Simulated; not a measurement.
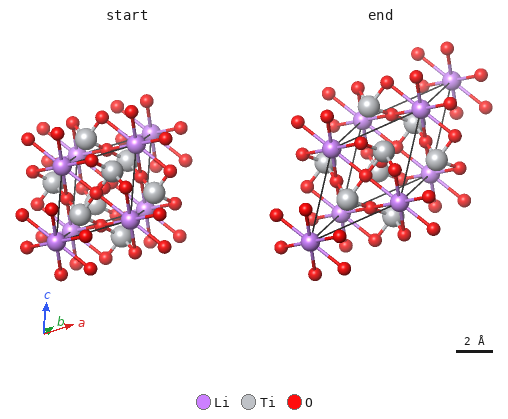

The structure of crystalline LiTi2O4 (a generated structure, set up in R-3m) (coarse preliminary run) before (left) and after (right) a relaxation, at one scale.

A ball-and-stick model of the cell of the calculation, seen slightly off an axis.

All numbers below come from DFT PBE, scalar-relativistic, plane waves, PAW.

The input:
```yaml
crystal:
  lattice:
    - [2.48089297, 1.43234422, 3.41448018]
    - [-2.48089297, 1.43234422, 3.41448018]
    - [0.0, -2.86468844, 3.41448018]
  atoms:
    - { symbol: Li, position: [0.0, 0.0, 0.0] }
    - { symbol: Ti, position: [0.74952175, 0.74952175, 0.74952175], spin: 1.0 }
    - { symbol: Ti, position: [0.25047825, 0.25047825, 0.25047825], spin: 1.0 }
    - { symbol: O, position: [0.5, 0.5, 0.0] }
    - { symbol: O, position: [0.0, 0.5, 0.5] }
    - { symbol: O, position: [0.5, 0.0, 0.5] }
    - { symbol: O, position: [0.5, 0.5, 0.5] }
basis:
  ecutwfc: 420
kpoints:
  mp_grid: { grid: [6, 6, 6] }
hamiltonian:
  xc: pbe
scf:
  occupations: { method: gaussian, width: 0.1 }
  lower_state_search: "off"
output:
  forces: true
  stress: true
  eigenvalues: true
  populations: true
magnetization:
  spin_polarized: true
relax:
  adjacent_minimum: "off"
  f_tol: 0.04
  max_steps: 70
  cell: { stress_tol: 0.4 }
```

Command:
```bash
dft run input.yaml --threads 1 --pin off --max-ram 2560MiB --backend cpu --events-out ev --progress --plain --runs-dir out
```

**Describe what moved and what it gained.**

The largest moves relative to the cell, 0.18 Å, are those of Ti2 and Ti3. Ti3 goes along [1 1 1]. O and Li stay in place. The volume changes by +47.0 %, with a = b = c 4.457 → 5.824 Å (+30.7 %), α 67.6° → 50.1°, β 67.6° → 50.1°, γ 67.6° → 50.1°. Among the contacts that change: Li1–Ti2 2.566 → 3.997 Å, Ti2–O4 1.665 → 1.789 Å, Li1–O4 2.481 → 2.466 Å. Among the angles between lasting bonds that change: O4–Ti3–O5 96.3° → 87.1°. The space group stays R-3m (No. 166). After 19 accepted moves (23 points after the start) the energy has fallen by 805 meV per atom. Largest force component: 5.1 eV/Å at the start, 0.033 eV/Å at the end. Pressure: 60.40 GPa at the start and 0.17 GPa at the end. At 4 points the geometry stayed and the basis and grid were re-selected for the new cell (energy shift of 90.6 meV per atom at most each time). The run may lie on a higher electronic state than the lowest, so the end point isn't shown to be the ground-state structure.

Timing: the PBE cell relaxation behind this (7 atoms in its input) needed 6.8 min of wall time on one thread of Intel Xeon Platinum 8488C (Sapphire Rapids), with a peak memory of 0.58 GiB. The host was shared with other jobs. The program was a development build.
